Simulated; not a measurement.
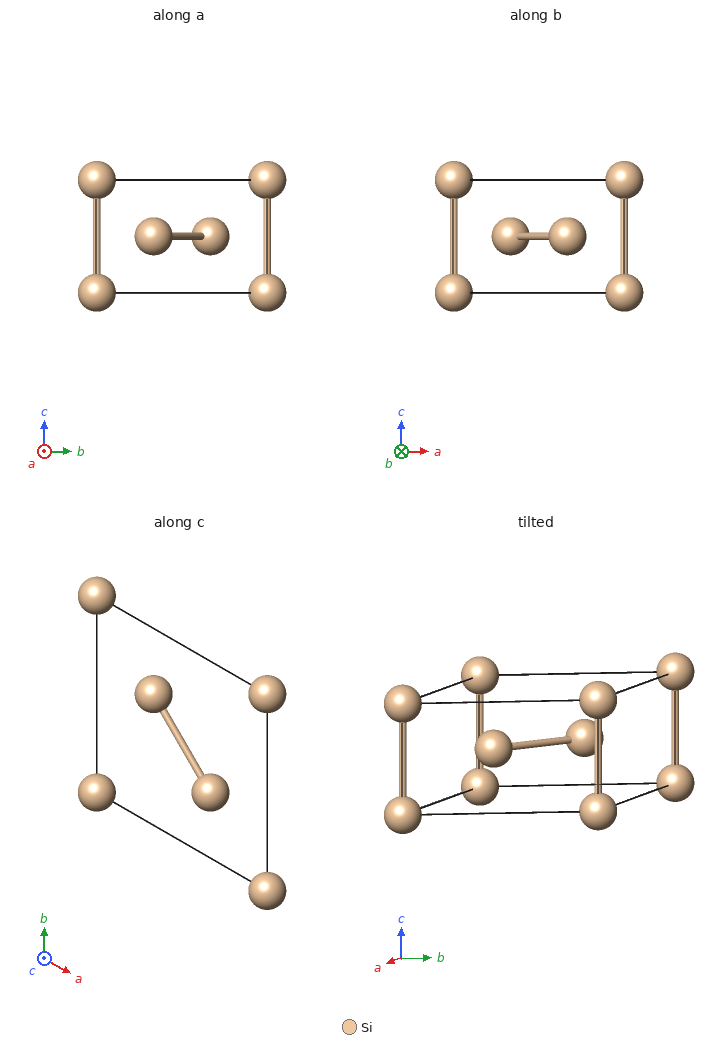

Structure drawing (ball-and-stick), viewed along the a axis, along the b axis, along the c axis and slightly off an axis. The wireframe shows the conventional unit cell.

Lattice parameters: a = 4.4744 Å, b = 4.4744 Å, c = 2.5622 Å, α = 90.000°, β = 90.000°, γ = 120.000°.

### Set out the cell and atoms as a CIF with its space group and independent sites.

```cif
data_structure
_symmetry_space_group_name_H-M 'P 6/m m m'
_symmetry_Int_Tables_number 191
_cell_length_a 4.4744
_cell_length_b 4.4744
_cell_length_c 2.5622
_cell_angle_alpha 90.000
_cell_angle_beta 90.000
_cell_angle_gamma 120.000
_cell_volume 44.42
loop_
_atom_site_label
_atom_site_type_symbol
_atom_site_symmetry_multiplicity
_atom_site_Wyckoff_symbol
_atom_site_fract_x
_atom_site_fract_y
_atom_site_fract_z
_atom_site_occupancy
Si1 Si 1 a 0.0000 0.0000 0.0000 1
Si2 Si 2 d 0.3333 0.6667 0.5000 1
```

The starting point was a structure type filled with this element by a generator (whether the element takes this form wasn't checked). Earlier steps of the study may have refined or changed the cell and positions. It went into a calculation with the program.

The run behind this (3 atoms in its input) took 7.1 s of wall time on one thread of Intel Xeon Platinum 8259CL (Skylake/Cascade Lake). Launch command: `dft run input.yaml --threads 1 --pin off --max-ram 3584MiB --backend cpu --events-out ev --progress --plain --runs-dir out`. The host was shared, and the program was a development build.
